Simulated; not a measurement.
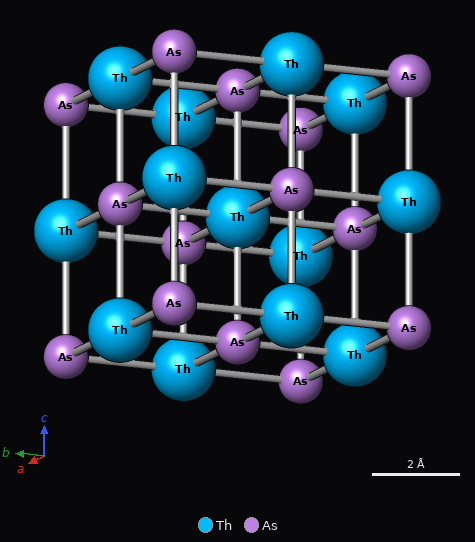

*The input geometry (ball-and-stick view of the cell 4 times as large as that of the calculation, set on its symmetry axes, seen at an oblique angle).*

Near neighbours in the crystal (not all of them lie inside the picture): Th has 6 As at 2.99 Å; As has 6 Th at 2.99 Å.

**Density-of-states calculation of ThAs**

System: ThAs (Fm-3m, 2 atoms in the cell).
Method: DFT PBE+U by linear response, scalar-relativistic, plane waves, PAW, no spin polarisation.

It belongs to a series of runs on one base structure; here: U by linear-response.

Log:
```
Warning: output.stress: scf.convergence.dr2_threshold = 1e-7 eV (the SCF's general default) is looser than the 2e-10 eV advised for a printed stress (1e-10 eV for each atom of the cell: 2). What an SCF threshold leaves in a stress goes as its square root, and in the free energy as the threshold itself, and one threshold admits the most on a small cell: of the crystals measured, under no hybrid functional and no lock of the moments, on runs that ended without the residual-converged pass, on stresses that held no estimate of that error, the worst erred by over 100 MPa in a component at 1e-7 eV an atom and by under 5 at 1e-10. Set scf.convergence.dr2_threshold to 2e-10 eV or tighter. The threshold is an SCF's pass mark: one that does not reach it within its budget of iterations ends unconverged, or closes short of it on a stop that the run arms, and scf.convergence.dr2_threshold's page says what that costs each kind of run
Engine: dft, aarch64-unknown-linux-gnu
Pseudopotentials: kind: paw
Pseudopotential: Th, paw, valence charge 12, recommended cutoff 420 eV (normal), Th.paw
Pseudopotential: As, paw, valence charge 15, recommended cutoff 420 eV (normal), As.paw
Functional definition: PBE
  parameter kappa = 0.804
  parameter beta = 0.06672455060314922
  exchange = pbe_x(kappa = kappa, mu = beta*pi^2/3)
  correlation = pbe_c(beta = beta)
davidson cushion auto → on  (block headroom 4 < Hubbard manifold empty extent 7; pin scf.eigensolver.cushion to override)
LR-U cycle 1: input U_eff = [0.000] eV
Crystal: 2 atoms, lattice volume = 53.248 Å³
Basis set: ecut = 420 eV, 1037 PW (Γ), exchange–correlation on 60×60×60 points (8 copies of the dense FFT grid, shifted against one another)
Bands: 18, of which v1, the nominal top of the filled ones, is band 14 counted from 1 (13 counted from 0)
Symmetry: 48 space group operations
Space group: Fm-3m (ITA 225), of the structure as read, at distance tolerance 3.8e-5 Å
k-points: 29 of 512
Non-local potential: Th, projectors of the file, l = 0: 3, l = 1: 2, l = 2: 2, l = 3: 3
Non-local potential: As, projectors of the file, l = 0: 2, l = 1: 2, l = 2: 3, l = 3: 1
PAW form: soft (Blöchl's): semilocal exchange-correlation on the pseudo side does not see the compensation charge
PAW one-centre angular grid: Th, 590 points (default); XC on 64 Gauss nodes
PAW one-centre angular grid: As, 590 points (default); XC on 64 Gauss nodes
Initial density: superposition of atomic densities (chi_scale 0.1, normalization cell, long waves kept (reshape's long-wave potential 0.00 eV rms))
Initial wavefunctions: pseudopotential atomic-orbital guess
Functional: x = pbe(κ = 0.804, μ = 0.2195149727645171), c = pbe(β = 0.06672455060314922)
iter 1 solved again at ethr=1.44e-3 eV; its pass at ethr=1.00e-1 eV (dr2=3.89e-1 eV) is discarded
SCF iter   1: F=—  HF=-18092.703647 eV  |F-HF|=—  |Δ(HF+E_count)|=         —  Δρ=3.08e-2  dr2=4.24e-1  ethr=1.44e-3  ⟨swp⟩=4.6  Hψ=3169  notcnv=0
preconditioner: auto → none  [insulator: Δε(μ)=0.052 eV  Ē_g=11.153 eV  σ=0.050 eV  W_gap=0.52  n_scr=14 (ndim 8)  ℏωp=19.7 eV  f_vac=0.000  D(μ)=1.92/eV (n_scr^D=14)  ε∞_Penn≈4.1]
SCF iter   2: F=—  HF=-18092.597575 eV  |F-HF|=—  |Δ(HF+E_count)|=   1.06e-1  Δρ=1.45e-2  dr2=9.42e-2  ethr=1.44e-3  ⟨swp⟩=4.1  Hψ=1465  notcnv=0
SCF iter   3: F=—  HF=-18092.583362 eV  |F-HF|=—  |Δ(HF+E_count)|=   1.42e-2  Δρ=6.37e-3  dr2=1.63e-2  ethr=3.49e-4  ⟨swp⟩=4.3  Hψ=1620  notcnv=0
iter 4 solved again at ethr=5.73e-7 eV; its pass at ethr=6.05e-5 eV (dr2=1.55e-4 eV) is discarded
SCF iter   4: F=—  HF=-18092.582130 eV  |F-HF|=—  |Δ(HF+E_count)|=   1.23e-3  Δρ=6.99e-4  dr2=1.06e-4  ethr=5.73e-7  ⟨swp⟩=4.7  Hψ=3052  notcnv=0
eigensolver tolerance schedule: the retry pair's looser diagonalisation over-reported the residual by 0.46 of it (diagonalisation noise at 0.46 of the residual, at the tolerance the schedule requests for it); recorded, not acted on — ethr = c·dr2/N_el stays at c = 1.0e-1
SCF iter   5: F=—  HF=-18092.582254 eV  |F-HF|=—  |Δ(HF+E_count)|=   1.24e-4  Δρ=1.41e-4  dr2=3.44e-6  ethr=3.94e-7  ⟨swp⟩=3.7  Hψ=1202  notcnv=0
SCF iter   6: F=—  HF=-18092.582259 eV  |F-HF|=—  |Δ(HF+E_count)|=   5.19e-6  Δρ=2.08e-5  dr2=2.31e-7  ethr=1.28e-8  ⟨swp⟩=4.4  Hψ=1609  notcnv=0
SCF iter   7: F=—  HF=-18092.582259 eV  |F-HF|=—  |Δ(HF+E_count)|=   9.96e-8  Δρ=6.53e-6  dr2=1.57e-8  ethr=8.54e-10  ⟨swp⟩=4.0  Hψ=1458  notcnv=0
SCF iter   8: F=—  HF=-18092.582259 eV  |F-HF|=—  |Δ(HF+E_count)|=  5.86e-10  Δρ=1.86e-6  dr2=1.90e-9  ethr=5.81e-11  ⟨swp⟩=4.0  Hψ=1383  notcnv=0
SCF iter   9: F=—  HF=-18092.582259 eV  |F-HF|=—  |Δ(HF+E_count)|=  6.11e-10  Δρ=4.65e-7  dr2=1.17e-10  ethr=7.05e-12  ⟨swp⟩=4.1  Hψ=1475  notcnv=0
SCF iter  10: F=-18092.582259 eV  HF=-18092.582259 eV  |F-HF|=7.28e-12  |Δ(HF+E_count)|=  2.55e-11  Δρ=3.46e-8  dr2=1.06e-12  ethr=1.00e-12  ⟨swp⟩=3.3  Hψ=1164  notcnv=0
SCF 1 converged in 10 iterations: F = -18092.582259 eV  dr2 = 1.06e-12
  greatest PAW one-centre occupation: 0.999 electrons in one spin orbital (limit 2), on the As atom at site 1 (counted from 0), in its partial waves of l = 2
LR-U reference ψ shed before the perturbed-orbit SCFs — 0.01 GiB of wavefunction and exchange-operator storage released
NSCF: frozen V_eff on 29 k-points
NSCF: frozen V_eff on 130 k-points
DFPT response loops at q = (0, 0, -0.5) (fractional): preconditioner auto → Kerker (q_TF=auto, 2.436 Å⁻¹) (partly filled bands, converged f_vac=0.000); β = 1.00, the filter's whole step (`scf.mixing.beta` (0.50) is not read by the response loops under this deck's `scf.mixing.preconditioner`; to damp them name `kerker` or `kerker_dos`, under which they read `scf.mixing.beta`, and type it under 1.00, their step now; both keys bind the ground state too); Broyden in place of MSR1
NSCF: frozen V_eff on 118 k-points
DFPT response loops at q = (0, -0.5, -0.5) (fractional): mixed as the last ones told, above
NSCF: frozen V_eff on 29 k-points
DFPT response loops at q = (0, 0, 0) (fractional): mixed as the last ones told, above
LR-U cycle 1: largest |computed − input| of the U and V asked for = 1.2391 eV
LR-U result after 1 cycle(s), on the 2×2×2 q mesh at shift [0, 0, 0]:
  orbit [0]: n₀ = 1.0264, χ₀ = -0.5257 eV⁻¹, χ = -0.3173 eV⁻¹, U = 1.239 eV (written back: yes)
  q = [0.0000, 0.0000, 0.0000], weight 0.1250: sites [0] shifted on 29 pairs of k-points with 26 bands, 5 passes, the loops' stops and last bands leave some 1.6e-4 eV⁻¹ in χ
  q = [0.0000, 0.0000, -0.5000], weight 0.5000: sites [0] shifted on 65 pairs of k-points with 26 bands, 4 passes, the loops' stops and last bands leave some 4.4e-4 eV⁻¹ in χ
  q = [0.0000, -0.5000, -0.5000], weight 0.3750: sites [0] shifted on 59 pairs of k-points with 26 bands, 6 passes, the loops' stops and last bands leave some 2.2e-4 eV⁻¹ in χ
iter 1 solved again at ethr=1.45e-3 eV; its pass at ethr=3.10e-3 eV (dr2=3.92e-1 eV) is discarded
SCF iter   1: F=—  HF=-18092.132905 eV  |F-HF|=—  |Δ(HF+E_count)|=         —  Δρ=3.12e-2  dr2=3.94e-1  ethr=1.45e-3  ⟨swp⟩=1.0  Hψ=2827  notcnv=0
preconditioner: auto → none  [insulator: Δε(μ)=0.146 eV  Ē_g=11.556 eV  σ=0.050 eV  W_gap=0.69  n_scr=14 (ndim 8)  ℏωp=19.7 eV  f_vac=0.000  D(μ)=2.13/eV (n_scr^D=14)  ε∞_Penn≈3.9]
SCF iter   2: F=—  HF=-18092.039785 eV  |F-HF|=—  |Δ(HF+E_count)|=   9.31e-2  Δρ=1.38e-2  dr2=7.24e-2  ethr=1.45e-3  ⟨swp⟩=2.0  Hψ=1006  notcnv=0
SCF iter   3: F=—  HF=-18092.038532 eV  |F-HF|=—  |Δ(HF+E_count)|=   1.25e-3  Δρ=5.54e-3  dr2=2.30e-2  ethr=2.68e-4  ⟨swp⟩=2.7  Hψ=1094  notcnv=0
SCF iter   4: F=—  HF=-18092.031938 eV  |F-HF|=—  |Δ(HF+E_count)|=   6.59e-3  Δρ=8.61e-4  dr2=4.15e-4  ethr=8.52e-5  ⟨swp⟩=2.3  Hψ=1094  notcnv=0  defer=8
SCF iter   5: F=—  HF=-18092.032020 eV  |F-HF|=—  |Δ(HF+E_count)|=   8.27e-5  Δρ=2.49e-4  dr2=1.43e-5  ethr=1.54e-6  ⟨swp⟩=2.0  Hψ=669  notcnv=0  defer=8
SCF iter   6: F=—  HF=-18092.032033 eV  |F-HF|=—  |Δ(HF+E_count)|=   1.27e-5  Δρ=6.52e-5  dr2=8.56e-7  ethr=5.30e-8  ⟨swp⟩=2.0  Hψ=700  notcnv=0  defer=8
SCF iter   7: F=-18092.032034 eV  HF=-18092.032034 eV  |F-HF|=2.52e-9  |Δ(HF+E_count)|=   8.94e-7  Δρ=4.50e-6  dr2=3.70e-9  ethr=3.70e-10  ⟨swp⟩=10.9  Hψ=4104  notcnv=0
SCF 2 converged in 7 iterations: F = -18092.032034 eV  dr2 = 3.70e-9
  Residual-converged pass: ⟨swp⟩=1.0  Hψ=639  notcnv=0  max |occ|·‖R‖ = 6.9e-9 eV (tolerance 1.0e-8 eV)  dr2=3.70e-9  dr2_onsite=7.24e-10  max |Δocc| = 5.4e-10
SCF converged after 7 iterations
Free energy (F): -18092.032034 eV
Harris-Foulkes:  -18092.032034 eV  (|F-HF|=2.52e-9)
Internal energy: -18092.029137 eV  (E = F + TS)
E sigma→0 (E₀):  -18092.030585 eV
Entropy (-TS):   -0.002897 eV (-1.449 meV/atom)
Fermi energy:    14.066316 eV
--- Per-component energies (eV) ---
  E_band       = -202.065787
  E_kinetic    = 329.589869
  E_local      = -2140.396040  (includes V_loc(G=0)·N_el)
  E_nonlocal   = -513.660822
  E_hartree    = 1097.152321
  E_xc         = -469.493119
  E_vxc        = -258.669686  (∫ρ·V_xc dr)
  E_hubbard    = 0.514803  (on-site DFT+U / exact-exchange correction)
  E_vhub       = 0.475096  (the Hubbard potential's part of the band-sum identity)
  E_paw        = -13883.131923  (= ΣΔE_a)
  E_vpaw       = 186.292435  (= ΣTr[D̂ρ^β])
  E_aug_tail   = 0.000008  (compensation charges beyond the density's cutoff)
  E_ewald      = -2512.604234
  E_smearing   = -0.002897  (= −TS)
  E_closure    = -0.000000  (closes the sum)
  Σ components = -18092.032034   (vs F -18092.032034, Δ=0.00e0)
--- Forces (eV/Å), atoms counted from 1 ---
  atom   1  Th     0.00000000     0.00000000     0.00000000
  atom   2  As    -0.00000000     0.00000000     0.00000000
  max |Σ_I F_I| component: 1.68e-29 eV/Å
--- Stress (GPa, compression-positive) ---
        3.446320       0.000000      -0.000000
       -0.000000       3.446320      -0.000000
        0.000000      -0.000000       3.446320
  P = ⅓ Tr σ = 3.4463 GPa (34.463 kbar)
--- Band table (eV; the first three rows and the last of 29) ---
  k-point 0: bands = ["-26.0918", "-21.1825", "-21.1825", "-21.1632", "-21.1632", "-21.1632", "-3.7810", "-3.7810", "-3.7810", "2.3178", "12.5817", "12.5817", "12.5817", "14.0443", "14.0443", "14.0443", "15.1944", "15.1944"]
  k-point 1: bands = ["-26.0874", "-21.1825", "-21.1825", "-21.1631", "-21.1631", "-21.1631", "-3.9268", "-3.7882", "-3.7882", "2.5966", "11.7129", "12.0840", "12.0840", "14.0646", "14.2887", "14.2887", "15.6070", "15.6070"]
  k-point 2: bands = ["-26.0767", "-21.1827", "-21.1827", "-21.1630", "-21.1628", "-21.1628", "-4.2433", "-3.8048", "-3.8048", "3.2748", "10.3240", "11.3022", "11.3022", "14.2222", "14.8647", "14.8647", "16.0766", "16.0766"]
  k-point 28: bands = ["-26.0489", "-21.1825", "-21.1788", "-21.1627", "-21.1627", "-21.1621", "-4.2107", "-4.2107", "-4.0911", "3.4035", "10.4621", "11.5490", "11.5490", "14.7178", "14.7178", "16.1111", "16.1111", "16.1997"]
Occupation matrices written to [file]
--- Löwdin populations: 2 sites ---
  site symbol       q [e]
     0     Th     11.8252
     1     As     15.1354
  spilling = 0.001459 (of n_electrons = 27.000000)
--- Occupation matrices: 1 shell (run DFT+U table (atomic); ε = 1.41e-3) ---
  Th0 f_5F: site group Oh (m-3m)
  Th0 f_5F -      Tr n = 0.4475  λ = 0.029 0.051 0.051 0.051 0.088 0.088 0.088  [xyz 1.00 (A2u 1.00) A2u(1.00) | 3× z(x2-y2) 0.33 (T2u 1.00) T2u(1.00) | 3× z3 0.33 (T1u 1.00) T1u(1.00)]
  Tr n, λ and their labels are of the run-group-symmetrised matrices; stabiliser: 96 of 96 elements of G0×{1,Θ} (closed), max defect 4.3e-16 at τ = 3.0e-4
```

File populations.tsv:
```
# site	symbol	l	j	q
# orbitals = lowdin
# n_electrons = 27.000000
# spilling = 0.001459
0	Th	0_6S	-	1.938457
0	Th	0_7S	-	0.494275
0	Th	1_6P	-	5.967011
0	Th	2_6D	-	2.911745
0	Th	3_5F	-	0.513688
1	As	0_4S	-	1.480058
1	As	1_4P	-	3.659460
1	As	2_3D	-	9.995916
```

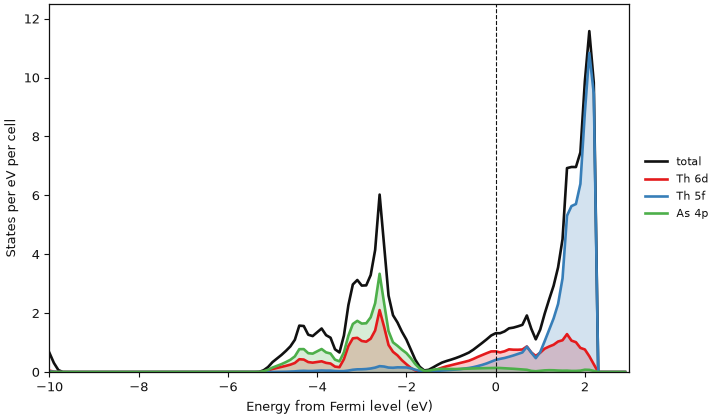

*Density of states (projected on Löwdin-orthogonalised atomic shells), with energies from the Fermi level.*

There are states at the Fermi level: a metal at this level of theory.

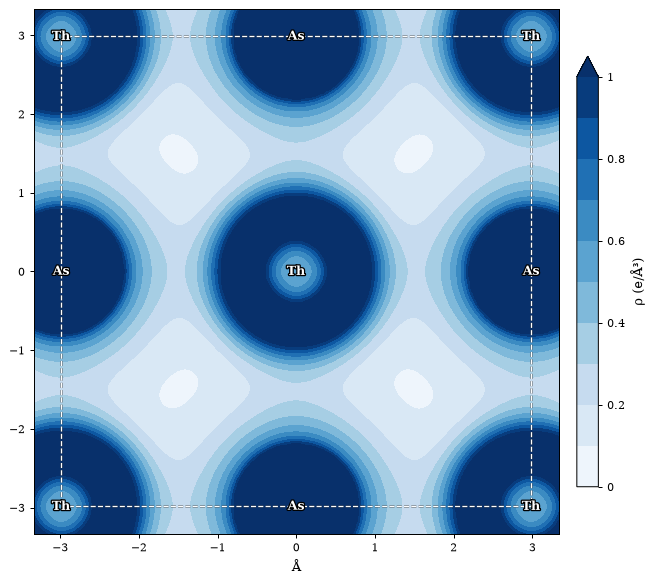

*Valence electron density on the (100) plane of the conventional cell.*

The section cuts through Th and As sites. Th–As (2.99 Å): the density is about 0.28 e/Å³ at the midpoint. Away from the nuclei the density in this plane falls to 0.09 e/Å³ at its lowest. In a PAW calculation such maps are meaningful between the atoms, not at the nuclei.

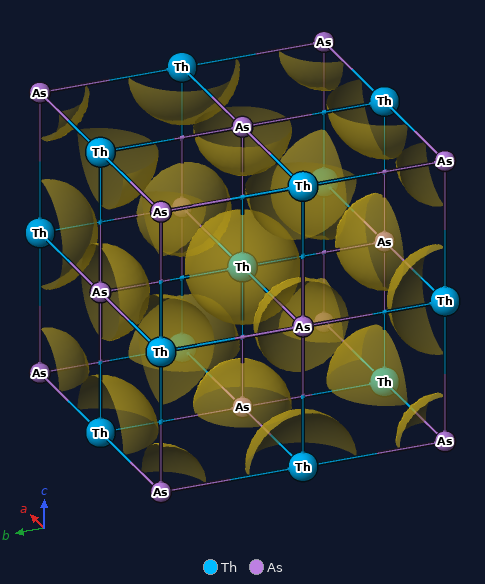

*Isosurface of the valence electron density at 0.6 e/Å³ (yellow), seen at an oblique angle. Sticks mark near contacts. The outline is the cell set on symmetry axes.*

At this value the density breaks into separate islands; it holds about 65 % of the electrons treated as valence (semicore included). It is pinched off along the Th–As (2.99 Å) contacts. On the grid the lowest density along these lines, outside the cores, is 0.28 e/Å³ (Th–As, 2.99 Å).

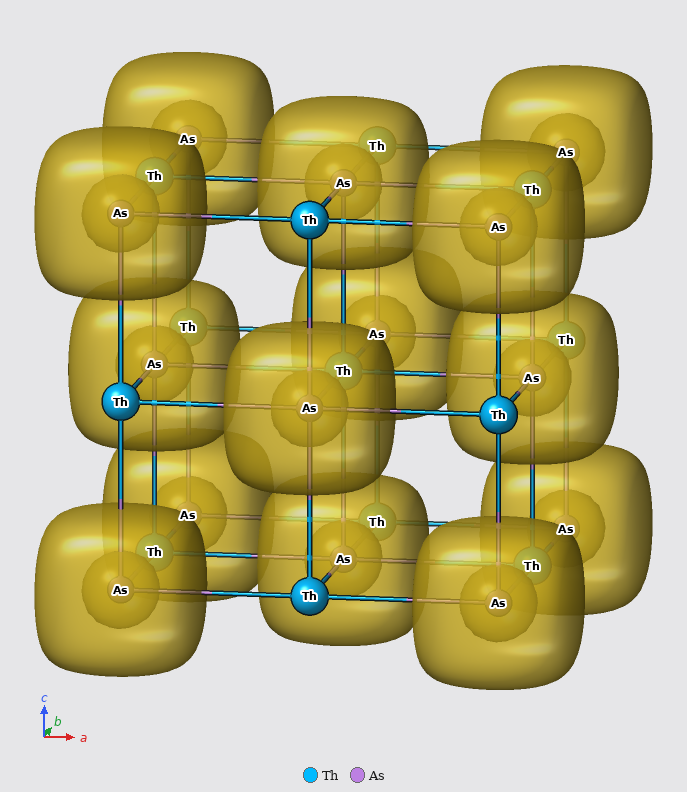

*Isosurface of the ELF at 0.5 (yellow), seen slightly off an axis. Core shells and regions of very low density are left out. Sticks mark near contacts. The outline is the cell set on symmetry axes.*

Values along some short contacts: Th–As (2.99 Å): the ELF peaks at about 0.65 in the valence shell of As, 0.9 Å from its nucleus, and drops to about 0.25 between the two atoms; no shared pair; the contact is polar.

This output came from the following input.

Input:
```yaml
crystal:
  lattice:
    - [0.0, 2.9860014484, 2.9860014484]
    - [2.9860014484, 0.0, 2.9860014484]
    - [2.9860014484, 2.9860014484, 0.0]
  atoms:
    - { symbol: Th, position: [0.5, 0.5, 0.5] }
    - { symbol: As, position: [0.0, 0.0, 0.0] }
basis:
  ecutwfc: 420
  ecutrho_ratio: 4
kpoints:
  mp_grid: { grid: [8, 8, 8] }
hamiltonian:
  xc: pbe
  hubbard:
    sites: [{ species: Th, l: f, u_eff: linear-response }]
    lr: { qmesh: [2, 2, 2] }
    projectors: atomic
scf:
  occupations: { method: gaussian, width: 0.05 }
output:
  forces: true
  stress: true
  eigenvalues: true
  populations: true
  hubbard: { sites: [{ species: Th, l: f }] }
  dos: { projected: true, de: 0.02 }
  write_density: true
  write_potential: true
  elf: true
  volumetric_format: npy
```

Run as:
```bash
dft run input.yaml --threads 4 --pin off --max-ram 6144MiB --backend cpu --events-out ev --progress --plain --runs-dir out
```

Summary:

| quantity | value |
| --- | --- |
| outcome | converged |
| space group (tolerance 0.01 Å) | Fm-3m (225) |
| electrons treated | 27 |
| free energy | −18092.0320 eV |
| Fermi energy | 14.066 eV |
| gap on the k-point mesh | none (metallic) |
| pressure | 3.45 GPa |
| largest force (length of the vector) | under 0.001 eV/Å |
| hardware | 4 threads of Arm Neoverse V1, 24 GiB of memory available, shared host |
| wall time | 10 s (CPU time 37 s) |
| peak memory | 0.51 GiB |

Notes:

The program warns: the SCF threshold is looser than advised for the printed stress. Spin–orbit coupling is left out, which matters for Th.
